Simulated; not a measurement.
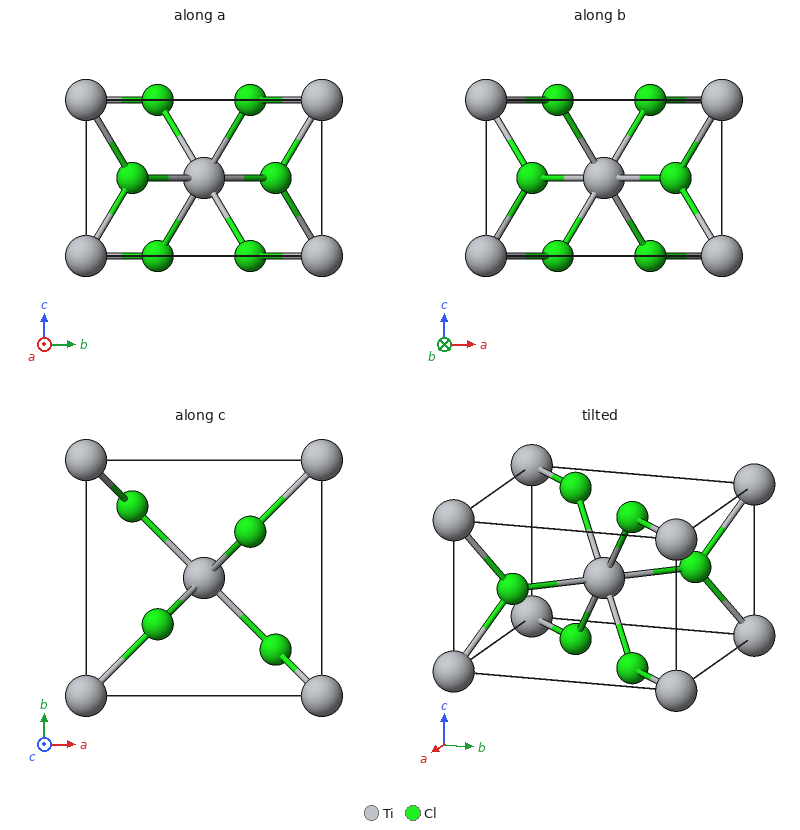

This ball-and-stick model is shown along the a axis, along the b axis, along the c axis and slightly off an axis. One conventional unit cell is framed, with atoms on its boundary repeated.

Lattice parameters: a = 6.0528 Å, b = 6.0528 Å, c = 4.0052 Å, α = 90.000°, β = 90.000°, γ = 90.000°.

**Write the structure as a CIF with its space group and independent sites, with free fractional coordinates to two decimals.**

```cif
data_structure
_symmetry_space_group_name_H-M 'P 42/m n m'
_symmetry_Int_Tables_number 136
_cell_length_a 6.0528
_cell_length_b 6.0528
_cell_length_c 4.0052
_cell_angle_alpha 90.000
_cell_angle_beta 90.000
_cell_angle_gamma 90.000
_cell_volume 146.73
loop_
_atom_site_label
_atom_site_type_symbol
_atom_site_symmetry_multiplicity
_atom_site_Wyckoff_symbol
_atom_site_fract_x
_atom_site_fract_y
_atom_site_fract_z
_atom_site_occupancy
Ti1 Ti 2 a 0.00 0.00 0.00 1
Cl1 Cl 4 f 0.30 0.30 0.00 1
```

Source of the structure: a structure type filled with these elements by a generator (whether the compound takes this form wasn't checked). The picture shows the end point of a geometry optimisation with DFT r2SCAN+U, scalar-relativistic, plane waves, PAW.

The r2SCAN+U cell relaxation behind this (6 atoms in its input) took 3.1 min on one thread of Intel Xeon at 2.7 GHz, with a peak memory of 0.95 GiB. Command: `dft run input.yaml --threads 1 --pin off --max-ram 2560MiB --backend cpu --events-out ev --progress --plain --runs-dir out`. The host was shared, so the time is rough. The program was a development build.
